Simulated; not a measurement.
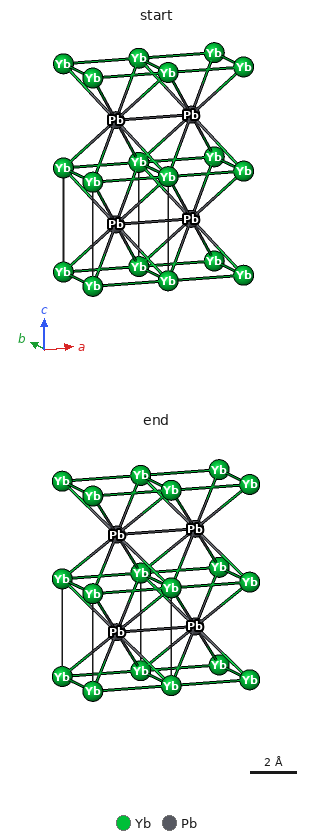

The structure of a crystal of YbPb (a generated structure, set up in P4/mmm) before (top) and after (bottom) a relaxation, at one scale.

A ball-and-stick model of the cell of the calculation, repeated 2 × 1 × 2 with one cell outlined, seen slightly off an axis.

Level of theory: DFT PBE, scalar-relativistic, plane waves, PAW.

The input:
```yaml
crystal:
  lattice:
    - [3.53736977, 0.0, 0.0]
    - [0.0, 3.53736977, 0.0]
    - [0.0, 0.0, 4.6364811]
  atoms:
    - { symbol: Yb, position: [0.0, 0.0, 0.0] }
    - { symbol: Pb, position: [0.5, 0.5, 0.5] }
basis:
  ecutwfc: 420
kpoints:
  mp_grid: { grid: [10, 10, 8] }
hamiltonian:
  xc: pbe
scf:
  occupations: { method: gaussian, width: 0.05 }
output:
  forces: true
  stress: true
  eigenvalues: true
relax:
  adjacent_minimum: "off"
  f_tol: 0.005
  max_steps: 80
  cell: { stress_tol: 0.05 }
```

Command:
```bash
dft run input.yaml --threads 8 --pin off --max-ram 14336MiB --backend cpu --events-out ev --progress --plain --runs-dir out
```

**Summarise the run.**

No atom moves by more than 0.005 Å relative to the cell. The volume changes by +1.5 %, with a = b 3.537 → 3.680 Å (+4.0 %), c 4.636 → 4.347 Å (−6.2 %). Among the contacts that change: Yb1–Yb1 3.537 → 3.680 Å, Pb2–Pb2 3.537 → 3.680 Å, Yb1–Pb2 3.410 → 3.391 Å. The space group stays P4/mmm (No. 123). The energy falls by 8.5 meV per atom in 5 accepted moves (7 points after the start). All forces vanish by symmetry, so only the cell relaxes. The pressure goes from 0.49 to 0.02 GPa. The line search rejected the trial step at point 4 of the run, counted from 0. At 1 point the geometry stayed and the basis and grid were re-selected for the new cell (energy shift of 0.2 meV per atom at most each time).

Limits of the set-up: 4f states are treated without a Hubbard U.

The PBE cell relaxation behind this (2 atoms in its input) took 11 s of wall time on 8 threads of Arm Neoverse V1, with a peak memory of 0.53 GiB. The host was shared with other jobs. The program was a development build.
